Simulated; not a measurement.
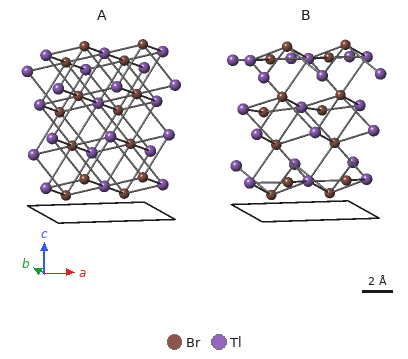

Two geometries of a slab of composition Tl6Br7 (cut from the Pm-3m phase), drawn at one scale. One is the start of a relaxation, the other its converged end. The picture is a ball-and-stick view of the 2 × 1 repeat of the cell, outlined in the plane, without the vacuum, seen slightly off an axis.

The calculation used an electronic-structure code, DFT PBE, scalar-relativistic, plane waves, PAW. Settings: plane-wave cutoff 420 eV; k-point mesh 7 × 3 × 1; occupations gaussian; smearing width 0.05 eV; no spin polarisation; dipole correction; atoms relaxed in a fixed cell; force threshold 0.02 eV/Å; at most 60 steps.

Which of the two is the end point?

Structure B is the relaxed one. The slab is the (2 1 0) face of TlBr. The largest moves, 0.91 Å, are those of Tl atoms. Largest moves by element: Tl 0.91 Å, Br 0.42 Å. The cell stays as it was. Among the contacts that change: Br–Tl 3.510 → 4.174 Å, Br–Tl 3.510 → 4.105 Å, Br–Tl 3.510 → 3.877 Å, Br–Tl 3.510 → 3.209 Å. The energy falls by 0.554 eV per cell of the calculation in 8 geometry steps. Largest force component: 0.38 eV/Å at the start, 0.0063 eV/Å at the end. Cost: 3 min on 4 threads of Arm Neoverse V2, with other jobs on the host, peak memory 1.9 GiB.

Limits of the set-up: the cell has an odd number of electrons but was run without spin polarisation.
